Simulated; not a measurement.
# Rb on Al(111): change of the work function, part 4 of 6

Wanted: Δφ(θ) for Rb/Al(111), starting from the hcp site.

Plane-wave DFT, PBE-D3(BJ), built-in PAW.

So far, work function, upper face (eV): step 2 (the clean slab) 4.00; step 3 (65 atoms, coverage 0.0625 ML, cell 4x4) 2.37; step 4 (37 atoms, coverage 0.111 ML, cell 3x3) 1.68; step 5 (17 atoms, coverage 0.25 ML, cell 2x2) 1.94.

### Step 6. Work function against coverage

This step: plane-wave DFT, PBE-D3(BJ), built-in PAW; work function against coverage.

The runs are now put side by side.

Numbers from this step:

```yaml
work_function_of_the_clean_face: 3.995 eV
largest_change_of_the_work_function: -2.317 eV
```

Table of work function of the covered face by coverage:

```csv
coverage (adsorbates/nm²),work function of the covered face (eV)
0.00,4.00
0.88,2.37
1.56,1.68
3.52,1.94
```

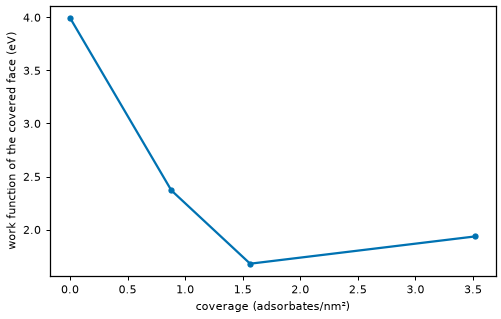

Work function of the covered face, plotted against coverage.

The dipole per adsorbate comes from the change of the cell's dipole. Coverage, by row:

```csv
coverage (1/nm²),coverage (ML),work function (eV),change (eV),"dipole per adsorbate, positive end outwards (debye)",mean height of the added atoms over the highest substrate atom (Å)
0.88,0.0625,2.37,-1.626,5.035,3.055
1.564,0.1111,1.679,-2.317,4.052,3.003
3.52,0.25,1.936,-2.059,1.574,3.012
```

### Step 7. The slab at 0.25 ML, atoms frozen

This step: plane-wave DFT, PBE-D3(BJ), built-in PAW.

To see where the charge goes, the covered slab, the bare substrate and the adsorbate layer are each run at the same frozen positions and on the same grid.

The input, input.yaml:

```yaml
crystal:
  lattice:
    - [5.7275649276, 0.0, 0.0]
    - [2.8637824638, 4.9602167292, 0.0]
    - [0.0, 0.0, 28.0472784142]
  atoms:
    - { symbol: Al, position: [0.0, 0.0, 0.3208867494] }
    - { symbol: Al, position: [0.1666666667, 0.1666666667, 0.4042555724] }
    - { symbol: Al, position: [0.3333333333, 0.3333333333, 0.4837584125] }
    - { symbol: Al, position: [0.0, 0.0, 0.5697164368] }
    - { symbol: Al, position: [0.0, 0.5, 0.3208867494] }
    - { symbol: Al, position: [0.1666666667, 0.6666666667, 0.4042555724] }
    - { symbol: Al, position: [0.3307802329, 0.8346098835, 0.484414435] }
    - { symbol: Al, position: [-0.0027558372, 0.5013779186, 0.5648821] }
    - { symbol: Al, position: [0.5, 0.0, 0.3208867494] }
    - { symbol: Al, position: [0.6666666667, 0.1666666667, 0.4042555724] }
    - { symbol: Al, position: [0.8346098835, 0.3307802329, 0.484414435] }
    - { symbol: Al, position: [0.5013779186, -0.0027558372, 0.5648821] }
    - { symbol: Al, position: [0.5, 0.5, 0.3208867494] }
    - { symbol: Al, position: [0.6666666667, 0.6666666667, 0.4042555724] }
    - { symbol: Al, position: [0.8346098835, 0.8346098835, 0.484414435] }
    - { symbol: Al, position: [0.5013779186, 0.5013779186, 0.5648821] }
    - { symbol: Rb, position: [0.3333333333, 0.3333333333, 0.6770989856] }
kpoints:
  mp_grid: { grid: [6, 6, 1] }
hamiltonian:
  xc: pbe
  dispersion: d3bj
scf:
  occupations: { method: fermi_dirac, width: 0.1 }
  convergence: { dr2_threshold: 1.0e-08 }
efield:
  axis: 3
  dipole_correction: true
  ramp_position: 0.97
  ramp_width: 0.06
output:
  write_potential: true
  write_density: true
  volumetric_format: npy
```

The run is started by

```bash
$ dft run input.yaml --threads 4 --pin off --max-ram 6144MiB --backend cpu --events-out ev --progress --plain --runs-dir out
```

Numbers of over 12 decimals in the logs are rounded to 6 here.

Log:

```text
[...]
Crystal: 17 atoms, lattice volume = 796.822 Å³
Basis set: ecut = 420 eV, 15693 PW (Γ)
Bands: 46, of which v1, the nominal top of the filled ones, is band 29 counted from 1 (28 counted from 0)
Symmetry: 6 space group operations
[...]
k-points: 7 of 36 (time reversal used)
[...]
SCF iter   1: F=—  HF=-11869.389918 eV  |F-HF|=—  |Δ(HF+E_count)|=         —  Δρ=1.59e-3  dr2=2.57e-1  ethr=1.77e-3  p=0.343 e·Å  D=7.79e-2 V/Å  ΔV_dip=-2.18 eV  dr2_dipole=3.89e-2  V_vac-E_F(+/−)=1.77/3.95 eV  ⟨swp⟩=22.1  Hψ=3169  notcnv=0
[...]
SCF iter   9: F=-11869.365898 eV  HF=-11869.365898 eV  |F-HF|=1.44e-9  |Δ(HF+E_count)|=   2.25e-9  Δρ=1.23e-7  dr2=1.55e-9  ethr=1.75e-11  p=0.325 e·Å  D=7.38e-2 V/Å  ΔV_dip=-2.07 eV  dr2_dipole=4.12e-10  V_vac-E_F(+/−)=1.94/4.01 eV  ⟨swp⟩=13.9  Hψ=1124  notcnv=0
SCF 1 converged in 9 iterations: F = -11869.365898 eV  dr2 = 1.55e-9
[...]
SCF converged after 9 iterations
Free energy (F): -11869.365898 eV
[...]
Internal energy: -11869.116997 eV  (E = F + TS)
E sigma→0 (E₀):  -11869.241448 eV
Entropy (-TS):   -0.248901 eV (-14.641 meV/atom)
Fermi energy:    1.205733 eV
Dipole field:    D = 0.073863 V/Å  (p = 0.325256 e·Å, saw-weighted, corrected)
Work function:   Φ+ = 1.9373 eV   Φ− = 4.0091 eV
[...]
--- Band table (eV; the first three rows and the last of 7) ---
  k-point 0: bands = [... 25 lower, -0.8047, -0.8047, 0.3360, 1.0705, 1.0705, 1.1031, 1.2610, 1.3171, ... 13 higher]
  k-point 1: bands = [... 25 lower, -0.0231, -0.0164, 0.4808, 0.4927, 0.5408, 0.9778, 1.4131, 1.6663, ... 13 higher]
  k-point 2: bands = [... 25 lower, 0.1871, 0.7076, 1.0327, 1.4018, 1.4037, 1.7550, 1.8850, 2.0156, ... 13 higher]
  k-point 6: bands = [... 25 lower, 0.5048, 0.5387, 1.4835, 2.1346, 2.2300, 2.2805, 2.7712, 2.9166, ... 13 higher]
```

Run time: 5.3 s. Hardware: 4 threads of Intel Xeon 6975P-C (Granite Rapids), shared host; peak memory 1.2 GiB; 20 s of CPU time.

This step gave:

| Property | Result |
| --- | --- |
| energy at zero smearing | -11869.2414 eV |
| work function, upper face | 1.937 eV |
| dipole along the normal | 0.3253 e·Å |
| step between the vacuum levels | -2.072 eV |

The work function of the upper face is 1.94 eV.

### Step 8. The substrate of the 0.25 ML cell alone

System of this step: Rb/Al(111), substrate alone, atoms held. The cell holds 16 atoms: 16 Al. Its edges and angles: a = 5.728 Å, b = 5.728 Å, c = 28.047 Å, α = 90.0°, β = 90.0°, γ = 60.0°. Vacuum lies along c.

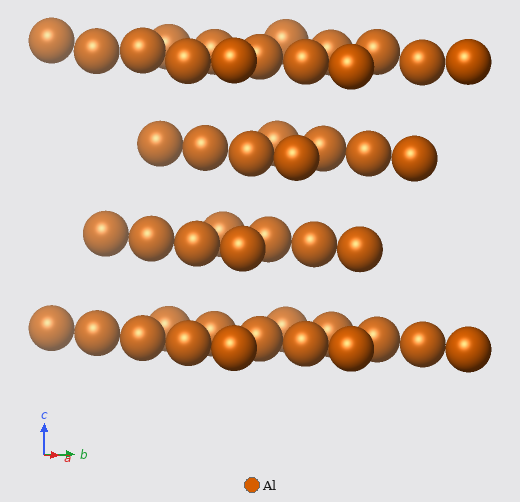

The cell of this step (aluminium orange). 2×1×1 cells are drawn. Some periodic images of atoms are drawn too.

The second part, atoms unmoved.

Changes to input.yaml since step 7:

```diff
@@ -22,3 +22,2 @@
     - { symbol: Al, position: [0.5013779186, 0.5013779186, 0.5648821] }
-    - { symbol: Rb, position: [0.3333333333, 0.3333333333, 0.6770989856] }
 kpoints:
```

Log:

```text
[...]
Crystal: 16 atoms, lattice volume = 796.822 Å³
Basis set: ecut = 420 eV, 15693 PW (Γ)
Bands: 40, of which v1, the nominal top of the filled ones, is band 24 counted from 1 (23 counted from 0)
Symmetry: 6 space group operations
[...]
k-points: 7 of 36 (time reversal used)
[...]
SCF iter   1: F=—  HF=-8601.202319 eV  |F-HF|=—  |Δ(HF+E_count)|=         —  Δρ=1.30e-3  dr2=1.84e-1  ethr=1.77e-3  p=-0.002 e·Å  D=-5.19e-4 V/Å  ΔV_dip=0.01 eV  dr2_dipole=3.57e-4  V_vac-E_F(+/−)=3.96/3.95 eV  ⟨swp⟩=13.0  Hψ=1877  notcnv=0  defer=1
[...]
SCF iter   7: F=-8601.190431 eV  HF=-8601.190431 eV  |F-HF|=8.42e-10  |Δ(HF+E_count)|=   1.79e-8  Δρ=5.36e-7  dr2=7.86e-9  ethr=2.08e-11  p=-0.002 e·Å  D=-5.36e-4 V/Å  ΔV_dip=0.02 eV  dr2_dipole=6.25e-11  V_vac-E_F(+/−)=4.00/3.99 eV  ⟨swp⟩=26.3  Hψ=1545  notcnv=0
SCF 1 converged in 7 iterations: F = -8601.190431 eV  dr2 = 7.86e-9
[...]
SCF converged after 7 iterations
Free energy (F): -8601.190431 eV
[...]
Internal energy: -8600.945819 eV  (E = F + TS)
E sigma→0 (E₀):  -8601.068125 eV
Entropy (-TS):   -0.244612 eV (-15.288 meV/atom)
Fermi energy:    0.006243 eV
Dipole field:    D = -0.000531 V/Å  (p = -0.002339 e·Å, saw-weighted, corrected)
Work function:   Φ+ = 4.0006 eV   Φ− = 3.9857 eV
[...]
--- Band table (eV; the first three rows and the last of 7) ---
  k-point 0: bands = [... 20 lower, -2.0048, -1.9679, -1.9679, -0.3529, -0.0287, -0.0087, -0.0087, 0.1636, ... 12 higher]
  k-point 1: bands = [... 20 lower, -1.4131, -1.1967, -1.1812, -0.6377, -0.6288, -0.2086, -0.1760, 0.6014, ... 12 higher]
  k-point 2: bands = [... 20 lower, -0.9621, -0.9548, -0.4557, 0.2168, 0.2361, 0.2760, 0.5844, 0.9025, ... 12 higher]
  k-point 6: bands = [... 20 lower, -1.4642, -0.6655, -0.6596, 0.3408, 1.2463, 1.3423, 1.3607, 1.9205, ... 12 higher]
```

Wall time 3.9 s (4 threads); peak memory 1.1 GiB; 15 s of CPU time.

Numbers from this step:

- energy at zero smearing: -8601.0681 eV
- work function, upper face: 4.001 eV
- dipole along the normal: -0.002339 e·Å

The work function of the upper face is 4.00 eV.

### Step 9. The adsorbate layer of the 0.25 ML cell alone

System of this step: Rb/Al(111), adsorbate layer alone, atoms held. The cell holds 1 atom: 1 Rb. Its edges and angles: a = 5.728 Å, b = 5.728 Å, c = 28.047 Å, α = 90.0°, β = 90.0°, γ = 60.0°. Vacuum lies along c.

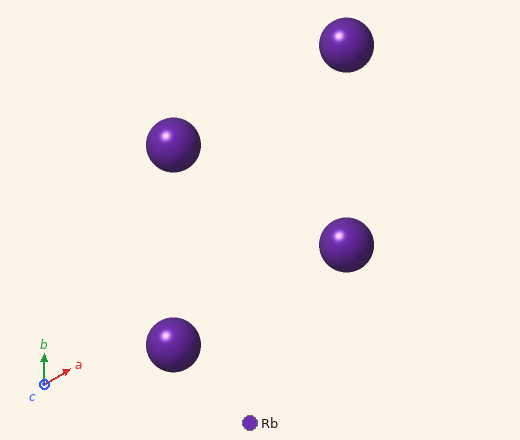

The cell of this step (rubidium purple). 2×2×1 cells are drawn.

The third part; a free layer of atoms may carry a moment, so spin is on.

input.yaml, the sections that differ from step 8:

```yaml
crystal:
  lattice:
    - [5.7275649276, 0.0, 0.0]
    - [2.8637824638, 4.9602167292, 0.0]
    - [0.0, 0.0, 28.0472784142]
  atoms:
    - { symbol: Rb, position: [0.3333333333, 0.3333333333, 0.6770989856], spin: 1.0 }
magnetization:
  spin_polarized: true
# kpoints, hamiltonian, scf, efield, output: as in step 8
```

Log:

```text
[...]
Crystal: 1 atoms, lattice volume = 796.822 Å³
Basis set: ecut = 420 eV, 15693 PW (Γ)
Bands: 9, of which v1, the nominal top of the filled ones, is band 5 counted from 1 (4 counted from 0)
Symmetry: 12 space group operations
k-points: 7 of 36
[...]
Starting moments: Σ|m| = 1 μB on 1 of 1 site
[...]
SCF iter   1: F=—  HF=-3266.942240 eV  |F-HF|=—  |Δ(HF+E_count)|=         —  Δρ=6.09e-3 (↑6.09e-3 ↓5.47e-3)  dr2=3.32e-2  dr2_m=2.43e-1  M=0.049 μB ∫|m|=0.062 μB  β_m=0.30  ethr=3.08e-4  p=0.000 e·Å  D=3.12e-10 V/Å  ΔV_dip=-0.00 eV  dr2_dipole=7.10e-11  V_vac-E_F(+/−)=2.46/2.46 eV  ⟨swp⟩=1.1  Hψ=1441  notcnv=0
[...]
spin=Collinear: Resta preconditioning applied to the charge; magnetization (m = ρ↑ − ρ↓) channel mixes plain (no charge-response kernel on spin).
SCF iter   2: F=—  HF=-3267.028723 eV  |F-HF|=—  |Δ(HF+E_count)|=   8.65e-2  Δρ=4.25e-3 (↑4.25e-3 ↓3.95e-3)  dr2=1.65e-2  dr2_m=1.22e-1  M=0.036 μB ∫|m|=0.046 μB  β_m=0.30  ethr=1.35e-4  p=0.000 e·Å  D=1.61e-6 V/Å  ΔV_dip=-0.00 eV  dr2_dipole=6.85e-12  V_vac-E_F(+/−)=2.45/2.45 eV  ⟨swp⟩=2.1  Hψ=178  notcnv=0  κ⁻¹=1.0e0(r=1)
[...]
SCF iter   7: F=—  HF=-3267.115497 eV  |F-HF|=—  |Δ(HF+E_count)|=   2.68e-3  Δρ=7.38e-4 (↑7.38e-4 ↓7.38e-4)  dr2=7.51e-8  dr2_m=3.98e-3  M=0.008 μB ∫|m|=0.011 μB  β_m=0.32  ethr=7.90e-10  p=0.000 e·Å  D=5.81e-6 V/Å  ΔV_dip=-0.00 eV  dr2_dipole=2.50e-13  V_vac-E_F(+/−)=2.36/2.36 eV  ⟨swp⟩=3.3  Hψ=279  notcnv=0
[...]
spin-set hold released at iteration 7 (site moments contracting): the magnetisation degrees of freedom join the quasi-Newton model from the next iteration; the mixer history was flushed
SCF iter   8: F=—  HF=-3267.116920 eV  |F-HF|=—  |Δ(HF+E_count)|=   1.42e-3  Δρ=5.11e-4 (↑5.10e-4 ↓5.11e-4)  dr2=3.98e-8  dr2_m=1.90e-3  M=0.006 μB ∫|m|=0.008 μB  β_m=0.54  ethr=3.06e-10  p=0.000 e·Å  D=5.74e-6 V/Å  ΔV_dip=-0.00 eV  dr2_dipole=7.54e-16  V_vac-E_F(+/−)=2.36/2.36 eV  ⟨swp⟩=3.7  Hψ=304  notcnv=0  κ⁻¹=1.0e0(r=1)
density mixer auto → broyden: gapped, with many states about μ (density of states about μ 0.79 of a free-electron gas's, 28 screened modes)
SCF iter   9: F=—  HF=-3267.118223 eV  |F-HF|=—  |Δ(HF+E_count)|=   1.30e-3  Δρ=8.36e-6 (↑8.36e-6 ↓8.15e-6)  dr2=2.69e-9  dr2_m=4.97e-7  M=0.001 μB ∫|m|=0.001 μB  β_m=0.49  ethr=4.07e-11  p=0.000 e·Å  D=5.72e-6 V/Å  ΔV_dip=-0.00 eV  dr2_dipole=1.22e-15  V_vac-E_F(+/−)=2.36/2.36 eV  ⟨swp⟩=5.9  Hψ=920  notcnv=0  κ⁻¹=3.0e-5(r=2)
[...]
SCF iter  13: F=-3267.118226 eV  HF=-3267.118226 eV  |F-HF|=1.59e-11  |Δ(HF+E_count)|=   2.13e-9  Δρ=1.19e-8 (↑1.19e-8 ↓1.02e-8)  dr2=2.66e-12  dr2_m=7.48e-13  M=-0.000 μB ∫|m|=0.000 μB  ethr=1.00e-12  p=0.000 e·Å  D=5.73e-6 V/Å  ΔV_dip=-0.00 eV  dr2_dipole=6.12e-17  V_vac-E_F(+/−)=2.36/2.36 eV  ⟨swp⟩=3.4  Hψ=315  notcnv=0
SCF 1 converged in 13 iterations: F = -3267.118226 eV  dr2 = 2.66e-12
[...]
WARN: the starting moments were not kept: the SCF closed with an absolute magnetisation of 3.2e-6 μB, where they sum to 1 μB in size (1 site). That is at most 0.1 of that sum. Measured as dr2_m measures the in/out step, that magnetisation stands 5.0e-13 eV from none, at or under the dr2_threshold of 1.0e-8 eV: it is no larger than a step whose dr2_m would equal this threshold. The system may hold no moment; this SCF  [...]
[...]
this state was not tested for a lower state beside it, because the mixer in use, unlike msr1, does not test its closes by its own steps (another_mixer; see scf.mixing.algorithm and scf.lower_state_search)
SCF converged after 13 iterations
Magnetization: -0.0000 μB (4.5000 up, 4.5000 down)
Absolute magnetization: 0.0000 μB (∫|ρ↑−ρ↓|, with the PAW one-centre terms)
[...]
Per-site moments (μB) at R_I (Å): [(-6.156567309437397e-7, 2.362621)]
Free energy (F): -3267.118226 eV
[...]
Internal energy: -3267.091123 eV  (E = F + TS)
E sigma→0 (E₀):  -3267.104675 eV
Entropy (-TS):   -0.027103 eV (-27.103 meV/atom)
Fermi energy:    -1.820398 eV
Dipole field:    D = 0.000006 V/Å  (p = 0.000025 e·Å, saw-weighted, corrected)
Work function:   Φ+ = 2.3574 eV   Φ− = 2.3576 eV
[...]
--- Band table (eV; the first three rows and the last of 14) ---
[...]
```

Elapsed: 3.6 s, on 4 threads; peak memory 0.89 GiB; 13 s of CPU time.

Numbers from this step:

| Property | Result |
| --- | --- |
| energy at zero smearing | -3267.1047 eV |
| work function, upper face | 2.357 eV |
| dipole along the normal | 2.52e-5 e·Å |

At this spacing and smearing the free layer keeps no moment.

### Step 10. Density difference at 0.25 ML

This step: plane-wave DFT, PBE-D3(BJ), built-in PAW; density difference on adsorption.

The densities of the parts are taken from that of the whole and averaged over planes; the first moment of what is left gives the step in the potential.

Numbers from this step:

| Property | Result |
| --- | --- |
| largest charge moved | 0.006558 e/Å² |
| potential step from the moved charge | -2.086 eV |

The electron density difference oscillates, so the rows of the table below give means over windows of 2 Å about each position, cut where the curve ends. Its maxima inside the range that stand out by 2 % of the span (Å: e/Å³): 9.9: 1.6e-4, 11.7: 1.9e-4, 13.3: 3.8e-4, 15.0: 5.6e-4, 17.2: 0.00828. Its minima: 8.9: -2.4e-4, 10.8: -1.8e-4, 12.6: -2.5e-4, 14.2: -6.2e-4, 15.9: -0.00321, 18.6: -0.00331.

Planar mean, whole system less its parts. Electron density difference against z; means over each step:

```csv
z (Å),electron density difference (e/Å³)
2,-4.1e-8
4,-1.5e-6
6,-7.2e-6
8,1.5e-5
10,-2.6e-5
12,-2.5e-5
14,-2.8e-5
16,3.9e-4
18,0.00167
20,-0.00180
22,-2.3e-4
24,3.8e-5
26,5.1e-6
```

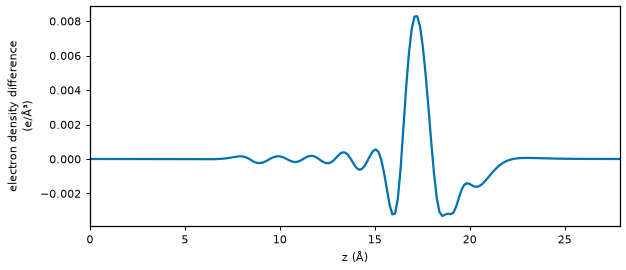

Electron density difference against z.

Planar mean, whole system less its parts. The electrons moved below z by z:

```csv
z (Å),electrons moved below z (e/Å²)
4,-5.5e-7
6,-1.2e-5
8,8.7e-5
10,1.9e-5
12,4.0e-5
14,7.7e-6
16,-0.00149
18,0.00653
20,0.00171
22,-1.1e-4
24,-3.2e-5
26,-2.4e-6
```

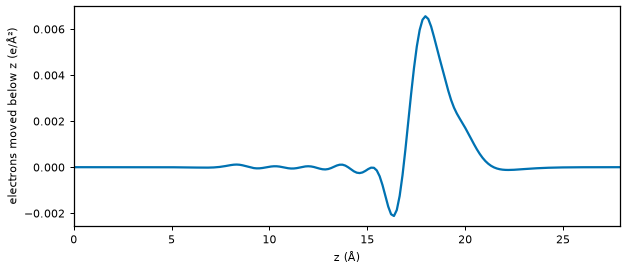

Electrons moved below z, plotted against z.

[end of part 4 of 6]

[Logs are printed without paths, hosts, clocks, repeated set-up lines and the standing remarks that a program may print on its own settings, such as how far it seeks lower states.]

[Hosts, paths, dates, database ids (printed as entryN), source tags and the programs' standing remarks are cut or masked in the printed files.]

[Maps of the electrostatic potential energy from the program leave out the sawtooth potential of an applied field or a dipole correction, so their vacuum need not be flat; planar profiles and work functions include it.]
